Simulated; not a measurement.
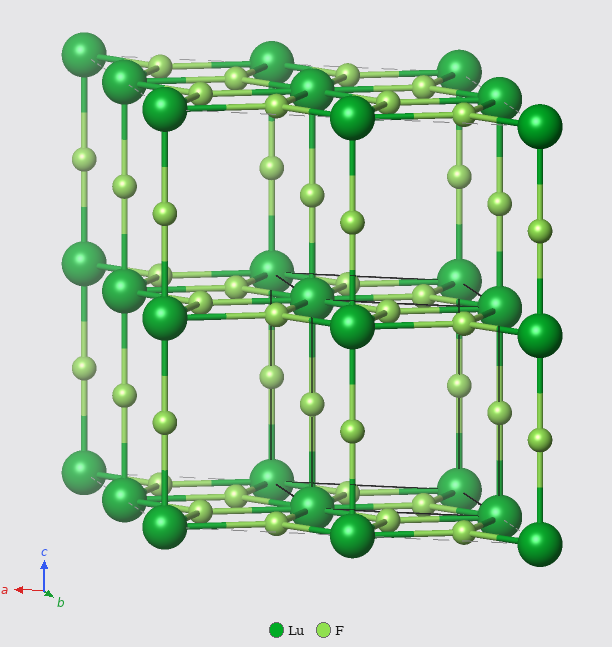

This ball-and-stick model is shown from a general direction. The structure is repeated 2×2×2 times; solid lines mark one conventional unit cell.

LuF3, space group P6/mmm (No. 191), a = 4.02 Å, b = 4.02 Å, c = 4.30 Å, α = 90.00°, β = 90.00°, γ = 120.00°.

Setup: unnamed code, DFT PBE, scalar-relativistic, plane waves, PAW; a basis cut at 420 eV, a 6×6×6 k-point grid, Gaussian smearing of 0.02 eV, no spin polarisation.

### Classify it as metallic or gapped, with the value.

An insulator at this level, with a gap of 6.18 eV on the k-mesh (the true edges may lie between mesh points, so the gap can be somewhat smaller).

Its origin is a random cell made by a generator, so it need not be a real form of the compound. The final geometry of a relaxation with DFT PBE, scalar-relativistic, plane waves, PAW is shown.

Timing: the PBE cell relaxation behind this (4 atoms in its input) needed 10 s on one thread of Arm Neoverse V1, with a peak memory of 0.35 GiB. The host was shared, so the time is rough. The program was a development build.
